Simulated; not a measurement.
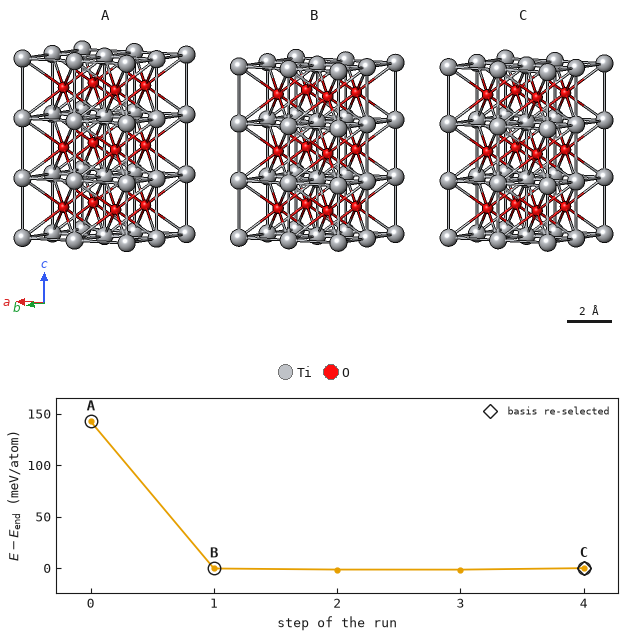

Frames of a relaxation of a crystal of TiO (built on the caesium chloride_221 type) (coarse preliminary run), marked on the history of the run. A ball-and-stick model of the cell of the calculation, repeated 2 × 2 × 3 with one cell outlined, seen from a free direction.

Case: caesium chloride type (Pm-3m, No. 221).

Theory: DFT r2SCAN, scalar-relativistic, plane waves, PAW. Set-up: plane-wave cutoff 500 eV; k-point mesh 6 × 6 × 6; occupations gaussian; smearing width 0.1 eV; no spin polarisation; cell and atoms relaxed; force threshold 0.04 eV/Å; at most 70 steps.

What happens along the run?

Answer. The atoms keep their places relative to the cell (all moves are under 0.005 Å). Cell: a = b = c 2.756 → 2.621 Å (−4.9 %). Volume −14.1 %. Among the contacts that change: Ti–Ti 2.756 → 2.621 Å, O–Ti 2.387 → 2.270 Å. The space group stays Pm-3m (No. 221). The energy falls by 143 meV per atom in 3 accepted moves (4 points after the start). All forces vanish by symmetry, so only the cell relaxes. Pressure: −27.14 GPa at the start and 0.03 GPa at the end. The SCF was repeated once at an unchanged geometry on a basis and grid sized afresh for the cell, which shifted the energy by 1.4 meV per atom at most. Energy changes below include the shifts from bases selected anew. From step 0 to 1: volume −13.0 %, energy −143 meV per atom. From step 1 to 4: volume −1.2 %, energy +0.3 meV per atom.

Limits of the set-up: the k-point mesh may be coarse for a cell with partly filled bands.

The r2SCAN cell relaxation behind this (2 atoms in its input) took 4 s of wall time on one thread of Intel Xeon 6975P-C (Granite Rapids), with a peak memory of 0.4 GiB. Command: `dft run input.yaml --threads 1 --pin off --max-ram 2560MiB --backend cpu --events-out ev --progress --plain --runs-dir out`. The host was shared with other jobs. The program was a development build.
